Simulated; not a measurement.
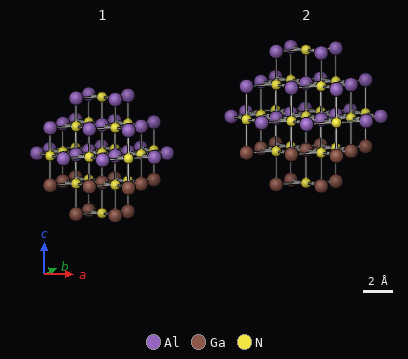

Two geometries of a crystal of Al3Ga2N5 (a generated structure, set up in I4/mmm) (coarse preliminary run), drawn at one scale. One is the start of a relaxation, the other its converged end. Style: ball-and-stick. Shown: the atoms within 5.8 Å of the atom that moves most (axes of the conventional cell (2 times the calculation's cell)), slightly off an axis. Lengths and directions refer to the drawn axes.

All numbers below come from an electronic-structure code, DFT PBE, scalar-relativistic, plane waves, PAW. Settings: plane-wave cutoff 420 eV; k-point mesh 8 × 8 × 8; occupations gaussian; smearing width 0.1 eV; no spin polarisation; cell and atoms relaxed; force threshold 0.04 eV/Å; at most 70 steps.

Question: Which of the two is the end point?

Answer: Structure 1 is the relaxed one. After 7 accepted moves (9 points after the start) the energy has fallen by 8.232 eV per cell of the calculation. Largest force component: 0.41 eV/Å at the start, 0.0027 eV/Å at the end. Pressure: −38.55 GPa at the start and 0.00 GPa at the end. At 2 points the geometry stayed and the basis and grid were re-selected for the new cell (energy shift of 29.3 meV per cell of the calculation at most each time). The largest moves relative to the cell, 0.077 Å, are those of N atoms. By element the largest moves are N 0.077 Å, Al 0.066 Å, Ga 0.043 Å. The drawn cell changes as follows: a = b 3.371 → 2.933 Å (−13.0 %), c 23.833 → 20.835 Å (−12.6 %); the volume changes by −33.8 %. Among the contacts that change: Al–N 2.383 → 2.007 Å, Al–N 2.383 → 2.074 Å, Ga–N 2.383 → 2.074 Å, Ga–N 2.383 → 2.117 Å. The space group stays I4/mmm (No. 139).

Time and hardware: the PBE cell relaxation behind this (10 atoms in its input) needed 2 min on 4 threads of Intel Xeon at 2.5 GHz (Skylake/Cascade Lake), with a peak memory of 0.67 GiB. The command was `dft run input.yaml --threads 4 --pin off --max-ram 8192MiB --backend cpu --events-out ev --progress --plain --runs-dir out`. The host was shared, and the program was a development build.
